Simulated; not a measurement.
# Single-point calculation, with input and output: GdOs2 (charge +6) (part 2 of 2)

The same run, continued: GdOs2 (12 atoms in the cell, total charge +6); DFT, r2SCAN, plane waves, PAW, spin-polarised; cutoff 500 eV, 9×9×4 k-mesh, Gaussian smearing of 0.05 eV, collinear spins. The structure was built on a prototype by a generator; it need not be a known phase. Some settings of this run were made unusual or wrong on purpose.

Geometry of the input (Å; fractional positions):
```
5.2890  -0.0000  0.0000
-2.6445  4.5804  0.0000
0.0000  0.0000  8.9616
Gd 0.3333  0.6667  0.0655
Gd 0.6667  0.3333  0.5655
Gd 0.6667  0.3333  0.9345
Gd 0.3333  0.6667  0.4345
Os 0.0000  0.0000  0.0000
Os 0.0000  0.0000  0.5000
Os 0.8296  0.1704  0.2500
Os 0.6591  0.8296  0.7500
Os 0.8296  0.6591  0.2500
Os 0.1704  0.8296  0.7500
Os 0.3409  0.1704  0.2500
Os 0.1704  0.3409  0.7500
```

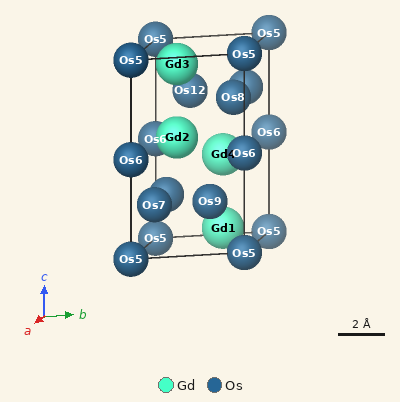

Figure 1. The input geometry (spheres-only view of the cell of the calculation, seen slightly off an axis; atoms are numbered from 1 in the order of the input). An atom can appear more than once, as a periodic image.

### Output, continued
```
--- Per-component energies (eV) ---
  E_band       = -913.622000
  E_kinetic    = 5974.070869
  E_local      = -14364.330403  (includes V_loc(G=0)·N_el)
  E_nonlocal   = 1108.123370
  E_hartree    = 5897.626924
  E_xc         = -2855.796264
  E_vxc        = -3542.000224  (∫ρ·V_xc dr)
  E_paw        = -98162.062811  (= ΣΔE_a)
  E_vpaw       = -2086.070470  (= ΣTr[D̂ρ^β])
  E_aug_tail   = -0.001157  (compensation charges beyond the density's cutoff)
  E_vtau       = 201.332070  (kinetic-family band-sum trace: ∫τ·v_τ [+ j·A + Jᵃ·Aᵃ] dr)
  E_ewald      = -26286.260075
  E_core_change = -1.722802  (= ΣΔE_core)
  E_smearing   = -0.013626  (= −TS)
  E_closure    = -0.000000  (closes the sum)
  E_deformation_potential = 173.744873  (in the stress; not in F)
  Σ components = -128690.365975   (vs F -128690.365975, Δ=0.00e0)
--- Forces (eV/Å), atoms counted from 1 ---
  atom   1  Gd     0.00000000    -0.00000000    -0.09267300
  atom   2  Gd    -0.00000000     0.00000000    -0.09267300
  atom   3  Gd    -0.00000000     0.00000000     0.09267300
  atom   4  Gd     0.00000000    -0.00000000     0.09267300
  atom   5  Os    -0.00000000     0.00000000    -0.00000000
  atom   6  Os     0.00000000     0.00000000     0.00000000
  atom   7  Os    -0.09931182     0.05733770     0.00000000
  atom   8  Os    -0.09931182    -0.05733770     0.00000000
  atom   9  Os    -0.00000000    -0.11467541    -0.00000000
  atom  10  Os     0.09931182    -0.05733770    -0.00000000
  atom  11  Os     0.09931182     0.05733770    -0.00000000
  atom  12  Os     0.00000000     0.11467541     0.00000000
  max |Σ_I F_I| component: 6.01e-17 eV/Å
--- Stress (GPa, compression-positive) ---
       23.982724       0.000000       0.000000
       -0.000000      23.982724      -0.000000
        0.000000      -0.000000      21.003673
  P = ⅓ Tr σ = 22.9897 GPa (229.897 kbar)
--- Band table (eV; the first three rows and the last of 72) ---
  k-point 0 ↑: bands = ["-67.8384", "-67.8361", "-67.7575", "-67.7575", "-67.7575", "-67.7575", "-67.5015", "-67.4991", "-27.3274", "-27.2682", "-26.7768", "-26.7089", "-26.7089", "-26.6985", "-26.6985", "-26.5598", "-26.4972", "-26.4972", "-26.4224", "-26.4224", "-26.3272", "-26.1952", "-26.1952", "-26.1752", "-26.1752", "-26.1540", "-26.1131", "-26.1130", "-26.0755", "-26.0755", "-26.0291", "-26.0291", "-25.3372", "-25.2928", "-25.2351", "-25.2048", "-2.3685", "-2.3685", "-2.3396", "-2.3396", "-2.3333", "-2.3303", "-1.9353", "-1.9054", "-1.8969", "-1.8969", "-1.8586", "-1.8586", "11.6266", "12.8306", "14.2362", "14.4731", "14.8784", "14.8784", "15.2509", "15.2509", "15.5963", "15.7668", "16.0539", "16.1132", "16.1218", "16.1235", "16.1235", "16.1247", "16.1247", "16.1313", "16.1493", "16.1560", "16.1560", "16.1649", "16.1821", "16.1821", "16.1912", "16.2354", "16.2354", "16.2366", "16.2447", "16.2516", "16.2516", "16.2547", "16.2547", "16.2584", "16.2685", "16.2711", "16.2823", "16.2823", "16.3984", "16.5211", "16.5211", "16.5264", "16.6656", "16.6656", "17.2641", "17.2641", "17.2644", "17.7562", "17.7562", "18.1237", "18.1237", "18.7710", "19.1399", "19.1399", "20.1428", "20.3629", "20.3629", "20.4024", "20.4024", "20.5821", "20.5821", "20.6993", "20.7306", "20.7306", "20.7470", "20.7847", "20.9078", "20.9078", "21.1755", "21.2093", "21.2093", "21.3141", "21.3141", "21.7222", "22.1534", "22.1534", "22.5378", "22.5378", "23.6464", "23.6464", "24.1096", "24.1112", "24.3736", "24.3736", "24.5483", "24.5483", "24.9894", "25.4018", "26.8109"]
  k-point 1 ↑: bands = ["-67.8381", "-67.8364", "-67.7575", "-67.7575", "-67.7575", "-67.7575", "-67.5012", "-67.4994", "-27.3201", "-27.2786", "-26.7503", "-26.7076", "-26.7076", "-26.7003", "-26.7003", "-26.6031", "-26.4873", "-26.4873", "-26.4350", "-26.4350", "-26.2892", "-26.1904", "-26.1904", "-26.1769", "-26.1769", "-26.1727", "-26.1131", "-26.1130", "-26.0687", "-26.0687", "-26.0358", "-26.0358", "-25.3316", "-25.3010", "-25.2288", "-25.2081", "-2.3645", "-2.3645", "-2.3441", "-2.3441", "-2.3302", "-2.3279", "-1.9341", "-1.9129", "-1.8911", "-1.8911", "-1.8640", "-1.8640", "11.7705", "12.5954", "14.4367", "14.5576", "14.9186", "14.9186", "15.1749", "15.1749", "15.2944", "15.3297", "16.1237", "16.1254", "16.1265", "16.1265", "16.1356", "16.1356", "16.1448", "16.1474", "16.1474", "16.1511", "16.1511", "16.1679", "16.1929", "16.1929", "16.2141", "16.2141", "16.2336", "16.2363", "16.2421", "16.2471", "16.2505", "16.2505", "16.2568", "16.2602", "16.2602", "16.2814", "16.2814", "16.3279", "16.4112", "16.6008", "16.6008", "16.6466", "16.7209", "16.7209", "17.2169", "17.2169", "17.4969", "17.4969", "17.8365", "18.5093", "18.5093", "18.8972", "19.2442", "19.2442", "19.8104", "19.9449", "19.9449", "20.0141", "20.0141", "20.0624", "20.6948", "20.6948", "20.7115", "20.7168", "20.7168", "20.7719", "21.0001", "21.0001", "21.1048", "21.1048", "21.5673", "21.6557", "21.6557", "22.0448", "22.2736", "22.2736", "22.7821", "22.7821", "23.5158", "23.5158", "24.1098", "24.1110", "24.2902", "24.2902", "24.4886", "24.4886", "24.5486", "25.1586", "27.0699"]
  k-point 2 ↑: bands = ["-67.8373", "-67.8373", "-67.7575", "-67.7575", "-67.7575", "-67.7575", "-67.5003", "-67.5003", "-27.3008", "-27.3008", "-26.7042", "-26.7042", "-26.7042", "-26.7042", "-26.6830", "-26.6830", "-26.4624", "-26.4624", "-26.4624", "-26.4624", "-26.2234", "-26.2234", "-26.1822", "-26.1822", "-26.1822", "-26.1822", "-26.1130", "-26.1130", "-26.0521", "-26.0521", "-26.0521", "-26.0521", "-25.3173", "-25.3173", "-25.2172", "-25.2172", "-2.3545", "-2.3545", "-2.3545", "-2.3545", "-2.3263", "-2.3263", "-1.9266", "-1.9266", "-1.8773", "-1.8773", "-1.8773", "-1.8773", "12.1468", "12.1468", "14.7788", "14.7788", "14.8962", "14.8962", "15.0305", "15.0305", "15.0305", "15.0305", "16.1347", "16.1347", "16.1347", "16.1347", "16.1376", "16.1376", "16.1376", "16.1376", "16.1627", "16.1627", "16.1627", "16.1627", "16.1796", "16.1796", "16.2351", "16.2351", "16.2351", "16.2351", "16.2371", "16.2371", "16.2524", "16.2524", "16.2717", "16.2717", "16.2717", "16.2717", "16.2780", "16.2780", "16.6045", "16.6045", "16.7355", "16.7355", "16.7355", "16.7355", "17.2438", "17.2438", "17.2438", "17.2438", "18.9284", "18.9284", "19.1400", "19.1400", "19.1400", "19.1400", "19.2933", "19.2933", "19.6175", "19.6175", "19.6175", "19.6175", "20.7125", "20.7125", "20.7125", "20.7125", "20.7414", "20.7414", "21.0207", "21.0207", "21.0207", "21.0207", "22.0536", "22.0536", "22.1727", "22.1727", "22.1727", "22.1727", "23.1849", "23.1849", "23.1849", "23.1849", "24.1104", "24.1104", "24.3235", "24.3235", "24.3235", "24.3235", "24.5657", "24.5657", "27.1250"]
  k-point 35 ↓: bands = ["-68.0045", "-68.0045", "-67.9844", "-67.9844", "-67.9543", "-67.9543", "-67.7970", "-67.7970", "-27.1804", "-27.1804", "-27.1231", "-27.1231", "-26.8694", "-26.8694", "-26.8488", "-26.8488", "-26.7982", "-26.7982", "-26.7353", "-26.7353", "-26.6297", "-26.6297", "-26.6272", "-26.6272", "-26.5888", "-26.5888", "-26.4651", "-26.4651", "-26.4639", "-26.4639", "-26.4624", "-26.4624", "-21.6199", "-21.6199", "-21.5846", "-21.5846", "0.0293", "0.0293", "0.0989", "0.0989", "0.2766", "0.2766", "0.5893", "0.5893", "0.7959", "0.7959", "0.8405", "0.8405", "14.1121", "14.1121", "15.1933", "15.1933", "15.8456", "15.8456", "16.1400", "16.1400", "16.2356", "16.2356", "16.5463", "16.5463", "16.6078", "16.6078", "16.7711", "16.7711", "16.8872", "16.8872", "17.0511", "17.0511", "17.1722", "17.1722", "17.6966", "17.6966", "18.1868", "18.1868", "18.4526", "18.4526", "18.4859", "18.4859", "19.2051", "19.2051", "19.2137", "19.2137", "19.4347", "19.4347", "19.7166", "19.7166", "19.9968", "19.9968", "20.4682", "20.4682", "21.6506", "21.6506", "22.0103", "22.0103", "22.7270", "22.7270", "23.1075", "23.1075", "23.1285", "23.1285", "23.1940", "23.1940", "23.2005", "23.2005", "23.2193", "23.2193", "23.3211", "23.3211", "23.3380", "23.3380", "23.3891", "23.3891", "23.4024", "23.4024", "23.4232", "23.4232", "23.4490", "23.4490", "23.4569", "23.4569", "23.5029", "23.5029", "23.6233", "23.6233", "24.1565", "24.1565", "24.3038", "24.3038", "24.4483", "24.4483", "25.4422", "25.4423", "25.5832", "25.5832", "26.4816", "26.4816", "27.0818"]
```

### What the run reported

| quantity | value |
| --- | --- |
| outcome | converged |
| space group (tolerance 0.01 Å) | P6₃/mmc (194) |
| electrons treated | 194 |
| free energy | −128690.3660 eV |
| Fermi energy | 19.947 eV |
| gap on the k-point mesh | none (metallic) |
| net moment of the cell | 25.79 μB |
| integrated absolute moment | 31.62 μB |
| pressure | 22.99 GPa |
| largest force (length of the vector) | 0.115 eV/Å |
| wall time | 83 s (CPU time 10 min) |
| peak memory | 3.3 GiB |

A setting was made wrong on purpose: a charge that the system can't hold (`total_charge`). So large a charge makes the cell unphysical, and its energy depends on the uniform background. The program still converged; that alone doesn't make its numbers results for the intended system. The program warns: no lower state was ruled out. The cell is charged and computed with a neutralising background, so its energy and pressure depend on the cell and aren't those of a real crystal.

Hardware used: 8 threads of Arm Neoverse V2. The host was shared with other jobs. The program was a development build.
